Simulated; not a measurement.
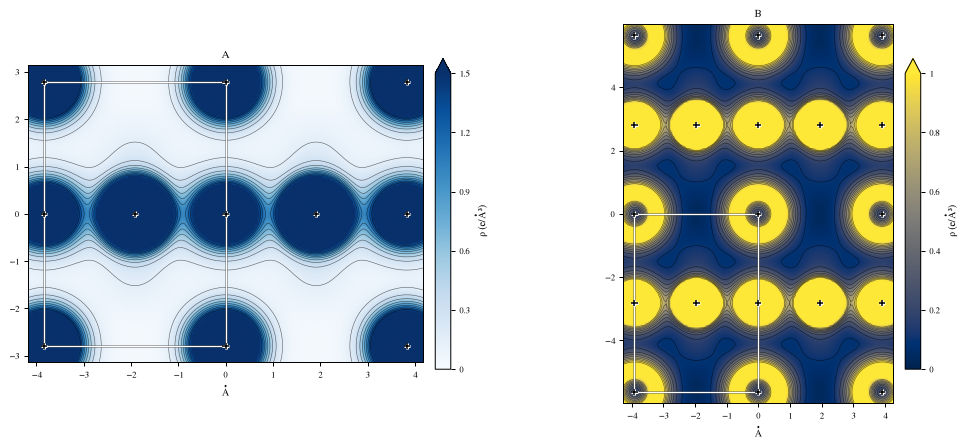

The valence pseudo-density of 2 systems, each on a plane through atoms (crosses mark nuclei in the plane).

Level of theory: DFT, r2SCAN with spin-orbit coupling, plane waves, PAW.

System 1: KTaO3, the (101) plane of the conventional cell. Space group P4/mmm; started from the cubic perovskite prototype, which need not be the ambient phase; changed on purpose from its base cell (epitaxial xy strain -4.0%); computed pressure about 17 GPa in this cell.

```
CELL_PARAMETERS angstrom
3.83053 0.00000 0.00000
0.00000 3.83053 0.00000
0.00000 0.00000 4.05358
ATOMIC_POSITIONS crystal
K 0.00000 0.00000 0.00000
Ta 0.50000 0.50000 0.50000
O 0.50000 0.50000 0.00000
O 0.50000 0.00000 0.50000
O 0.00000 0.50000 0.50000
```

System 2: BaTiO3, the (011̄) plane of the conventional cell. Space group P4/mmm; started from the cubic perovskite prototype, which need not be the ambient phase; changed on purpose from its base cell (epitaxial xy strain -2.0%); computed pressure about 5 GPa in this cell.

**Match each panel to its system.**

Panel A is system 1, KTaO3: the plane holds K, Ta and O. Ta–O (1.92 Å): the density is about 1.1 e/Å³ at the midpoint. Panel B is system 2, BaTiO3: the plane holds Ba, Ti and O. Ti–O (1.96 Å): ρ at the midpoint is about 0.7 e/Å³.

Time and hardware: of two timed runs behind this (inputs of 5 atoms), the shorter needed 12 s of wall time and the longer 36 s, on one NVIDIA H100 GPU, with 2 threads of AMD EPYC 7R13 (Zen 3). The hosts were shared with other jobs. The program was a development build.
